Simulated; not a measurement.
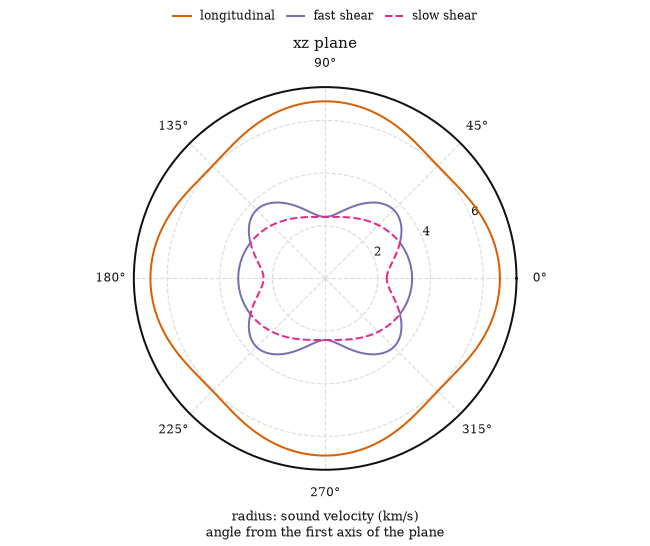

How it was computed, with an electronic-structure code: elastic stress-strain coefficients at zero temperature from small strains of the given cell, Voigt order xx yy zz yz xz xy, Cartesian axes of the cell vectors; plane waves with PAW datasets, Γ-centred k mesh. Level: PBE, no spin polarisation.

wave cutoff 420 eV; k mesh 24×24×12; occupations Fermi–Dirac; smearing width 0.15 eV; ions relaxed; strain amplitude 0.005.

Structure:
```
CELL_PARAMETERS angstrom
1.42740 -2.47231 0.00000
1.42740 2.47231 0.00000
0.00000 0.00000 4.72090
ATOMIC_POSITIONS crystal
Al 0.66667 0.33333 0.75000
Al 0.33333 0.66667 0.25000
```

**Figure.** Sound velocities against the direction of travel in the xz plane, from the elastic constants and the density for Al, space group P6_3/mmc (No. 194).

Along x the longitudinal wave runs at 6.64 km/s and the transverse ones at 3.30 and 2.34 km/s; along y the longitudinal wave runs at 6.64 km/s and the transverse ones at 3.30 and 2.34 km/s; along z the longitudinal wave runs at 6.73 km/s and the transverse ones at 2.34 and 2.34 km/s; along x + y they run at 6.64, 3.30 and 2.34 km/s (density 2.69 g/cm³). Over all directions E runs from 47 to 97 GPa, a ratio of 2.1. E is 83 GPa along x, 83 GPa along y and 97 GPa along z, and 49 GPa along the body diagonal x + y + z. The Hill averages are K = 74 GPa and G = 24 GPa, Poisson's ratio 0.36; K/G = 3.15, above Pugh's empirical 1.75, a sign of ductile behaviour in a metal.

Note: metal sensitive to the k mesh; structure snapped to symmetry.

Input of the run:
```
crystal:
  lattice:
    - [1.427397413, -2.4723140909, 0.0]
    - [1.427397413, 2.4723140909, 0.0]
    - [0.0, 0.0, 4.720902689]
  atoms:
    - { symbol: Al, position: [0.6666667142, 0.3333332858, 0.75] }
    - { symbol: Al, position: [0.3333332858, 0.6666667142, 0.25] }
basis:
  ecutwfc: 420
kpoints:
  mp_grid: { grid: [24, 24, 12] }
hamiltonian:
  xc: pbe
scf:
  occupations: { method: fermi_dirac, width: 0.15 }
output:
  forces: true
  stress: true
  eigenvalues: true
elastic:
  mode: relaxed_ion
  amplitude: 0.005
```

Command:
```bash
dft run input.yaml --threads 1 --pin off --max-ram 2560MiB --backend cpu --events-out ev --progress --plain --runs-dir out
```

Cost: the PBE elastic-constant run behind this (2 atoms in its input) took 7.2 min of wall time on one thread of Arm Neoverse V2, with a peak memory of 0.77 GiB. The host was shared with other jobs. The program was a development build.
